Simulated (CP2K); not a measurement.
# Single-point calculation, with input and output: AlGaAs$_{2}$

The run: single-point calculation of AlGaAs$_{2}$ (4 atoms in the cell). Method and program: with the settings of its input (CP2K 2026.2).

The structure was built on a prototype by a generator; it need not be a known phase. Some settings of this run were made unusual or wrong on purpose. The geometry comes from this level: r2SCAN.

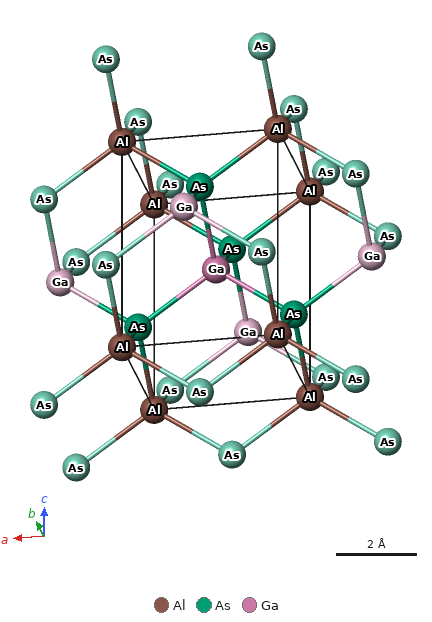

Fig. 1: The structure as given in the input (ball-and-stick view of the cell of the calculation, seen at an oblique angle; neighbours outside the cell are drawn fainter). Near neighbours in the crystal (not all of them lie inside the picture): Al has 4 As at 2.45 Å; As has 2 Al at 2.45 Å and 2 Ga at 2.46 Å; Ga has 4 As at 2.46 Å.

Input
```
&GLOBAL
 PROJECT run
 RUN_TYPE ENERGY_FORCE
 PRINT_LEVEL LOW
&END GLOBAL
&FORCE_EVAL
 METHOD QS
 STRESS_TENSOR ANALYTICAL
 &DFT
  BASIS_SET_FILE_NAME BASIS_MOLOPT
  POTENTIAL_FILE_NAME GTH_POTENTIALS
  &QS
   EXTRAPOLATION USE_GUESS
  &END QS
  &MGRID
   CUTOFF 500
   REL_CUTOFF 50
  &END MGRID
  &XC
   &XC_FUNCTIONAL PBE
   &END XC_FUNCTIONAL
  &END XC
  &KPOINTS
   SCHEME MONKHORST-PACK 5 5 5
   SYMMETRY F
   FULL_GRID F
  &END KPOINTS
  &SCF
   ADDED_MOS 10
   EPS_SCF 1e-6
   MAX_SCF 80
   &DIAGONALIZATION
   &END DIAGONALIZATION
   &MIXING
    METHOD BROYDEN_MIXING
    ALPHA 0.3
   &END MIXING
   &SMEAR
    METHOD FERMI_DIRAC
    ELECTRONIC_TEMPERATURE [K] 20000
   &END SMEAR
   &PRINT
    &ITERATION_INFO
    &END ITERATION_INFO
   &END PRINT
  &END SCF
  &PRINT
   &BAND_STRUCTURE
    FILE_NAME bands.bs
    ADDED_MOS 6
    &KPOINT_SET
     UNITS B_VECTOR
     SPECIAL_POINT 0.00000000 0.00000000 0.00000000
     NPOINTS 0
    &END KPOINT_SET
    &KPOINT_SET
     UNITS B_VECTOR
     SPECIAL_POINT 0.00000000 0.50000000 0.00000000
     NPOINTS 0
    &END KPOINT_SET
    &KPOINT_SET
     UNITS B_VECTOR
     SPECIAL_POINT 0.50000000 0.50000000 0.00000000
     NPOINTS 0
    &END KPOINT_SET
    &KPOINT_SET
     UNITS B_VECTOR
     SPECIAL_POINT 0.00000000 0.00000000 0.50000000
     NPOINTS 0
    &END KPOINT_SET
    &KPOINT_SET
     UNITS B_VECTOR
     SPECIAL_POINT 0.00000000 0.50000000 0.50000000
     NPOINTS 0
    &END KPOINT_SET
    &KPOINT_SET
     UNITS B_VECTOR
     SPECIAL_POINT 0.50000000 0.50000000 0.50000000
     NPOINTS 0
    &END KPOINT_SET
   &END BAND_STRUCTURE
  &END PRINT
 &END DFT
 &SUBSYS
  &CELL
   A 4.01551163 0.00000000 0.00000000
   B -0.00000000 4.01551163 0.00000000
   C -0.00000000 0.00000000 5.66230340
  &END CELL
  &COORD
   SCALED
   Al 0.00000000 0.00000000 0.00000000
   As -0.00000000 0.50000000 0.24927136
   Ga 0.50000000 0.50000000 0.50000000
   As 0.50000000 0.00000000 0.75072864
  &END COORD
  &KIND Al
   BASIS_SET SZV-MOLOPT-SR-GTH
   POTENTIAL GTH-PBE
  &END KIND
  &KIND As
   BASIS_SET SZV-MOLOPT-SR-GTH
   POTENTIAL GTH-PBE
  &END KIND
  &KIND Ga
   BASIS_SET SZV-MOLOPT-SR-GTH
   POTENTIAL GTH-PBE
  &END KIND
 &END SUBSYS
 &PRINT
  &STRESS_TENSOR
  &END STRESS_TENSOR
  &FORCES
  &END FORCES
 &END PRINT
&END FORCE_EVAL
```

Hardware: 2 threads of Arm Neoverse V1, 112 GiB of memory available, shared host.

Launch command:
```bash
cp2k.psmp -i run.inp
```

Log
```
CP2K| version string:                                       CP2K version 2026.2
 CP2K|            -lib tblite libvori libbqb
 CP2K| Input file name                                                   run.inp

 GLOBAL| Force Environment number                                              1
 GLOBAL| Cholesky decomposition library                                ScaLAPACK
 GLOBAL| Direct generalized diagonalization requested                          F
 GLOBAL| Matrix multiplication library                                 ScaLAPACK

 GENERATE|  Preliminary Number of Bonds generated:                             0
 GENERATE|  Achieved consistency in connectivity generation.

 *******************************************************************************
 *******************************************************************************
 **                                                                           **
 **     #####                         ##              ##                      **
 **    ##   ##            ##          ##              ##                      **
 **   ##     ##                       ##            ######                    **
 **   ##     ##  ##   ##  ##   #####  ##  ##   ####   ##    #####    #####    **
 **   ##     ##  ##   ##  ##  ##      ## ##   ##      ##   ##   ##  ##   ##   **
 **   ##  ## ##  ##   ##  ##  ##      ####     ###    ##   ######   ######    **
 **    ##  ###   ##   ##  ##  ##      ## ##      ##   ##   ##       ##        **
 **     #######   #####   ##   #####  ##  ##  ####    ##    #####   ##        **
 **           ##                                                    ##        **
 **                                                                           **
 **                                                ... make the atoms dance   **
 **                                                                           **
 **                      J. Chem. Phys. 152, 194103 (2020)                    **
 **                                                                           **
 *******************************************************************************

 *** available. The full set of unoccupied MOs will be used. Use           ***
 *** 'ADDED_MOS -1' to always use all available MOs and to get rid of this ***
 *** warning.                                                              ***

 TOTAL NUMBERS AND MAXIMUM NUMBERS

  Total number of            - Atomic kinds:                                   3
                             - Atoms:                                          4
                             - Shell sets:                                     4
                             - Shells:                                         9
                             - Primitive Cartesian functions:                 18
                             - Cartesian basis functions:                     22
                             - Spherical basis functions:                     21

  Maximum angular momentum of- Orbital basis functions:                        2
                             - Local part of the GTH pseudopotential:          0
                             - Non-local part of the GTH pseudopotential:      4

 SCF PARAMETERS         Density guess:                                    ATOMIC
                        --------------------------------------------------------
                        max_scf:                                              80
                        max_scf_history:                                       0
                        max_diis:                                              4
                        --------------------------------------------------------
                        eps_scf:                                        1.00E-06
                        eps_scf_history:                                0.00E+00
                        eps_diis:                                       1.00E-01
                        eps_eigval:                                     1.00E-05
                        --------------------------------------------------------
                        level_shift [a.u.]:                             0.000000
                        added MOs                                         8    0
                        --------------------------------------------------------
                        Mixing method:                            BROYDEN_MIXING
                                                charge density mixing in g-space
                        --------------------------------------------------------
                        Smear method:                                FERMI_DIRAC
                        Electronic temperature [K]:                      20000.0
                        Electronic temperature [a.u.]:                  6.33E-02
                        Accuracy threshold:                             1.00E-10
                        --------------------------------------------------------
                        No outer SCF

 Extrapolation method: initial_guess

 Number of electrons:                                                         26
 Number of occupied orbitals:                                                 13
 Number of molecular orbitals:                                                21

 Number of orbital functions:                                                 21
 Number of independent orbital functions:                                     21

 SCF WAVEFUNCTION OPTIMIZATION

  ------------------------------------------------------------------------------
     1 NoMix/Diag. 0.30E+00    0.3     1.07242208       -89.2285647760 -8.92E+01
     2 Broy./Diag. 0.30E+00    0.3     0.03280861       -89.5776466924 -3.49E-01
     3 Broy./Diag. 0.30E+00    0.3     0.04228019       -89.5038661680  7.38E-02
     4 Broy./Diag. 0.30E+00    0.3     0.00254789       -89.4652078904  3.87E-02
     5 Broy./Diag. 0.30E+00    0.3     0.00053700       -89.4426850488  2.25E-02
     6 Broy./Diag. 0.30E+00    0.3     0.00060694       -89.4387928817  3.89E-03
     7 Broy./Diag. 0.30E+00    0.3     0.00005418       -89.4379377195  8.55E-04
     8 Broy./Diag. 0.30E+00    0.3     0.00009921       -89.4376447147  2.93E-04
     9 Broy./Diag. 0.30E+00    0.3     0.00000132       -89.4376571983 -1.25E-05
    10 Broy./Diag. 0.30E+00    0.3     0.00000230       -89.4376693311 -1.21E-05
    11 Broy./Diag. 0.30E+00    0.3     0.00000097       -89.4376731101 -3.78E-06

  *** SCF run converged in    11 steps ***

  Electronic density on regular grids:        -25.9999999975        0.0000000025
  Core density on regular grids:               25.9999999959       -0.0000000041
  Total charge density on r-space grids:       -0.0000000016
  Total charge density g-space grids:          -0.0000000016

  Overlap energy of the core charge distribution:               0.00000000458507
  Self energy of the core charge distribution:               -130.06031302365821
  Core Hamiltonian energy:                                     37.24269572769086
  Hartree energy:                                              18.04915824164491
  Exchange-correlation energy:                                -14.24356898234371
  Electronic entropic energy:                                  -0.42564496847909
  Fermi energy:                                                 0.20884541372521

  Total energy:                                               -89.43767311012668
  Total energy (extrapolated to T->0):                        -89.22485062588713

 KPOINTS| Band Structure Calculation
 KPOINTS| Number of k-point sets                                               6
 KPOINTS| Number of added MOs/bands                                            6
 KPOINTS| Number of k-points in set    1                                       1
 KPOINTS| In units of b-vector [2pi/Bohr]
 KPOINTS| Special point     1 not specifi     0.000000     0.000000     0.000000
 KPOINTS| Time for k-point line                                            0.002
 KPOINTS| Number of k-points in set    2                                       1
 KPOINTS| In units of b-vector [2pi/Bohr]
 KPOINTS| Special point     1 not specifi     0.000000     0.500000     0.000000
 KPOINTS| Time for k-point line                                            0.002
 KPOINTS| Number of k-points in set    3                                       1
 KPOINTS| In units of b-vector [2pi/Bohr]
 KPOINTS| Special point     1 not specifi     0.500000     0.500000     0.000000
 KPOINTS| Time for k-point line                                            0.002
 KPOINTS| Number of k-points in set    4                                       1
 KPOINTS| In units of b-vector [2pi/Bohr]
 KPOINTS| Special point     1 not specifi     0.000000     0.000000     0.500000
 KPOINTS| Time for k-point line                                            0.002
 KPOINTS| Number of k-points in set    5                                       1
 KPOINTS| In units of b-vector [2pi/Bohr]
 KPOINTS| Special point     1 not specifi     0.000000     0.500000     0.500000
 KPOINTS| Time for k-point line                                            0.002
 KPOINTS| Number of k-points in set    6                                       1
 KPOINTS| In units of b-vector [2pi/Bohr]
 KPOINTS| Special point     1 not specifi     0.500000     0.500000     0.500000
 KPOINTS| Time for k-point line                                            0.002

 ENERGY| Total FORCE_EVAL ( QS ) energy [hartree]            -89.437671587439681

 FORCES| Atomic forces [hartree/bohr]
 FORCES|   Atom     x               y               z               |f|
 FORCES|      1  2.30329374E-11  3.13804403E-11  2.23274044E-11   4.48749510E-11
 FORCES|      2  4.18380690E-11 -3.35286793E-11 -3.06318455E-03   3.06318455E-03
 FORCES|      3 -1.75386723E-08 -1.79461849E-08 -1.71232055E-08   3.03788536E-08
 FORCES|      4 -4.33345923E-11  1.07734491E-10  3.06318461E-03   3.06318461E-03
 FORCES| Sum    -1.75171359E-08 -1.78405986E-08 -1.70391089E-08
 FORCES| Total atomic force                                       3.02567057E-08

 STRESS| Analytical stress tensor [bar]
 STRESS|                        x                   y                   z
 STRESS|      x        1.92000017406E+05   3.08051209526E-03   3.63822336242E-03
 STRESS|      y        3.08051209526E-03   1.92000018048E+05   3.84910454782E-03
 STRESS|      z        3.63822336242E-03   3.84910454782E-03   1.91981106330E+05
 STRESS| 1/3 Trace                                             1.91993713928E+05
 STRESS| Determinant                                           7.07719281060E+15

 STRESS| Eigenvectors and eigenvalues of the analytical stress tensor [bar]
 STRESS|                        1                   2                   3
 STRESS| Eigenvalues   1.91981106329E+05   1.92000014630E+05   1.92000020826E+05
 STRESS|      x          -0.000192352674      0.742838003967      0.669471181502
 STRESS|      y          -0.000203498781     -0.669471209103      0.742837976123
 STRESS|      z           0.999999960794      0.000006650302      0.000279941206
```

What the run reported

```tsv
quantity	value
outcome	converged
space group (tolerance 0.01 Å)	P-4m2 (115)
electrons treated	26
free energy	−2433.7230 eV
band gap	1.55 eV
pressure	19.20 GPa
largest force (length of the vector)	0.158 eV/Å
wall time	4.3 s (CPU time 7.5 s)
peak memory	0.3 GiB
```

Some settings of this run were drawn to be unusual or wrong. It converged; results that depend on the unusual settings are not reference values.
